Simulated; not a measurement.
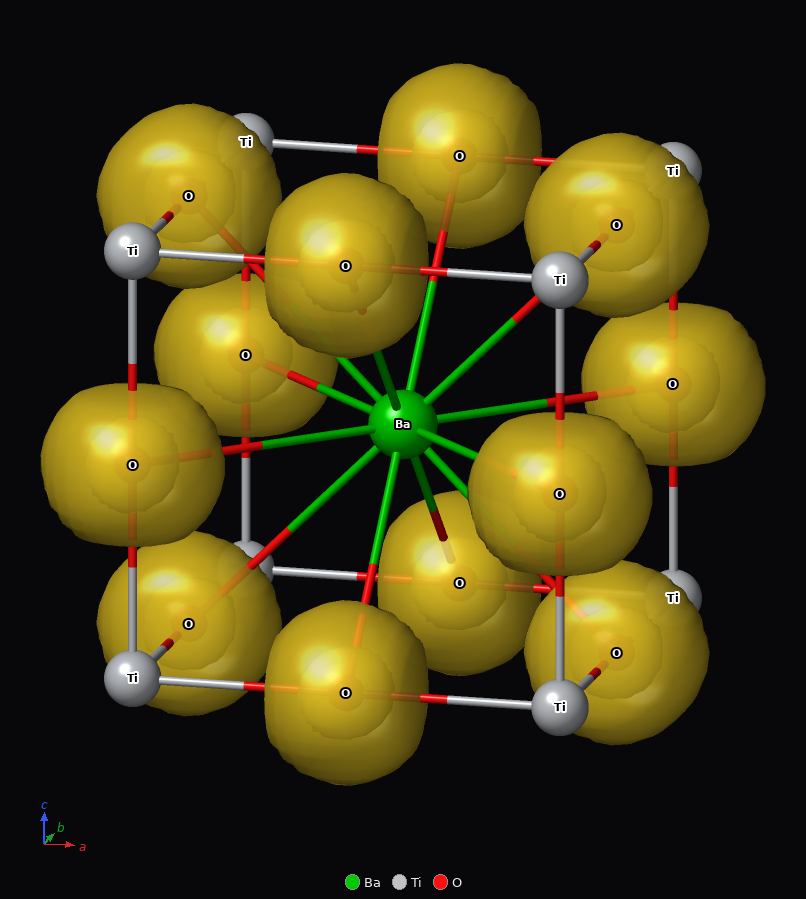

BaTiO$_{3}$. Isosurface of the ELF at 0.75 (yellow), seen slightly off an axis. Core shells and regions of very low density are left out. Sticks mark near contacts.

Space group Pm-3m; a generated structure, not necessarily the stable one; computed without spin polarisation.

These are results of DFT PBEsol, scalar-relativistic, plane waves, PAW, not measurements.

Question: What do the ELF domains correspond to?

Answer: The surface consists of three regions wrapped around O (the valence shell of each), counted in one cell of 5 atoms. Regions shared between cells count once. Profiles from the grid: Ti–O (1.98 Å): the ELF peaks at about 0.80 in the valence shell of O, 0.6 Å from its nucleus, and is about 0.20 at the midpoint (no localised pair shows between them). Ba–O (2.81 Å): the ELF is about 0.15 at the midpoint; an ionic contact with no shared pair.

Run time: a run of the PBEsol cell relaxation behind this (5 atoms in its input) took 20 s of wall time on 2 threads of Intel Xeon at 2.7 GHz, with a peak memory of 0.43 GiB. The host was shared with other jobs. The program was a development build.
